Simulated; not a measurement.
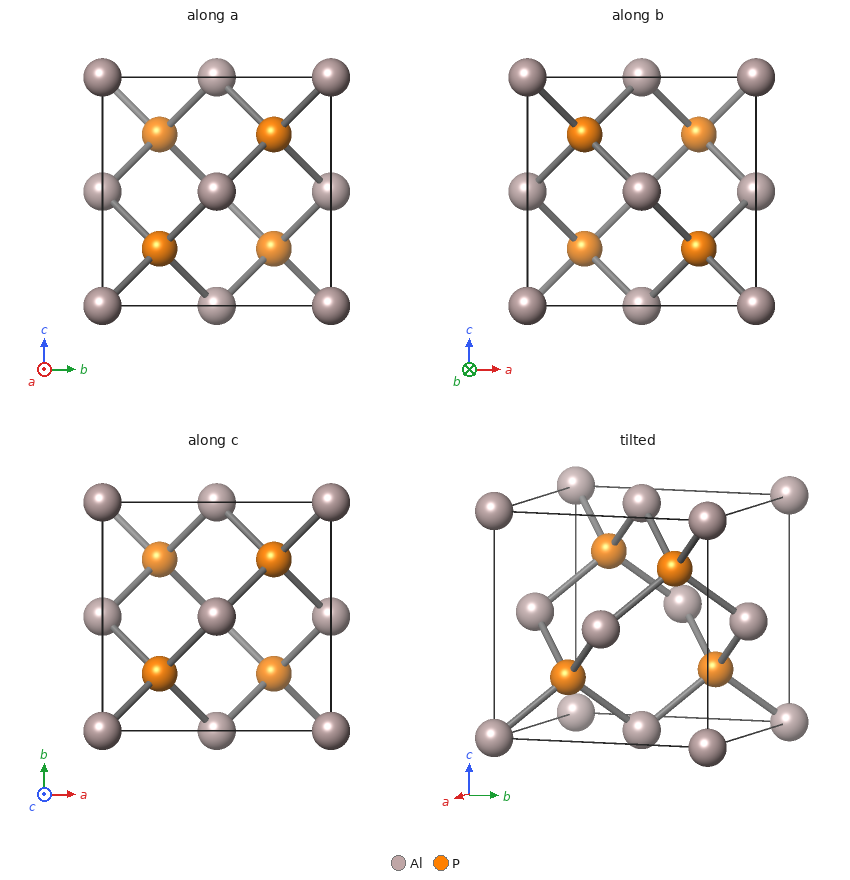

Figure: ball-and-stick view along the a axis, along the b axis, along the c axis and slightly off an axis. One conventional unit cell is outlined, and atoms on its boundary appear in each equivalent place.

Lattice parameters: a = 5.4237 Å, b = 5.4237 Å, c = 5.4237 Å, α = 90.000°, β = 90.000°, γ = 90.000°.

### Give the atomic positions as a CIF with its space group and independent sites.

```cif
data_structure
_symmetry_space_group_name_H-M 'F -4 3 m'
_symmetry_Int_Tables_number 216
_cell_length_a 5.4237
_cell_length_b 5.4237
_cell_length_c 5.4237
_cell_angle_alpha 90.000
_cell_angle_beta 90.000
_cell_angle_gamma 90.000
_cell_volume 159.55
loop_
_atom_site_label
_atom_site_type_symbol
_atom_site_symmetry_multiplicity
_atom_site_Wyckoff_symbol
_atom_site_fract_x
_atom_site_fract_y
_atom_site_fract_z
_atom_site_occupancy
Al1 Al 4 a 0.0000 0.0000 0.0000 1
P1 P 4 d 0.2500 0.2500 0.7500 1
```

The model was built from a structure type filled with these elements by a generator (whether the compound takes this form wasn't checked). Earlier steps of the study may have refined or changed the cell and positions. It was the input of a calculation with the program.

The run behind this (2 atoms in its input) needed 6.6 s of wall time on one NVIDIA H100 GPU, with 2 threads of AMD EPYC 7R13 (Zen 3). The host was shared, so the time is rough. The program was a development build.
